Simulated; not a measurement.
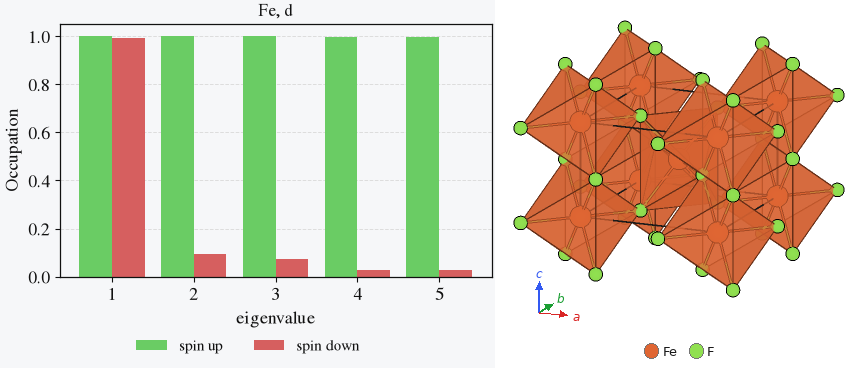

Eigenvalues of the local occupation matrix of the d shell (Löwdin-orthogonalised atomic projectors). The structure is drawn too.

Structure: FeF$_{2}$, space group P4_2/mnm, 6 atoms in the cell.

Method: DFT with PBE, PAW plane waves, Ueff = 3.13 eV on Fe d, spin-polarised, 5×5×7 k mesh, 420 eV cutoff, Fermi-Dirac smearing of 0.044 eV.

### How many states of the shell are filled, counting eigenvalues over 0.6?

Counting eigenvalues over 0.6 as filled, Fe has 6 filled d states (d⁶), 5 up and 1 down, high spin; the eigenvalues sum to 6.2. The small eigenvalues come from mixing with neighbours' orbitals.

This magnetic state lies 8 meV an atom above the lowest one found. The structure was built from a prototype or by substitution, so it need not be a known phase. The atoms aren't at rest in this cell (largest force 0.4 eV/Å), so the relaxed material can differ.

Run time: the run behind this (6 atoms in its input) took 70 s (wall time) on one thread (processor not recorded). The program was a development build.
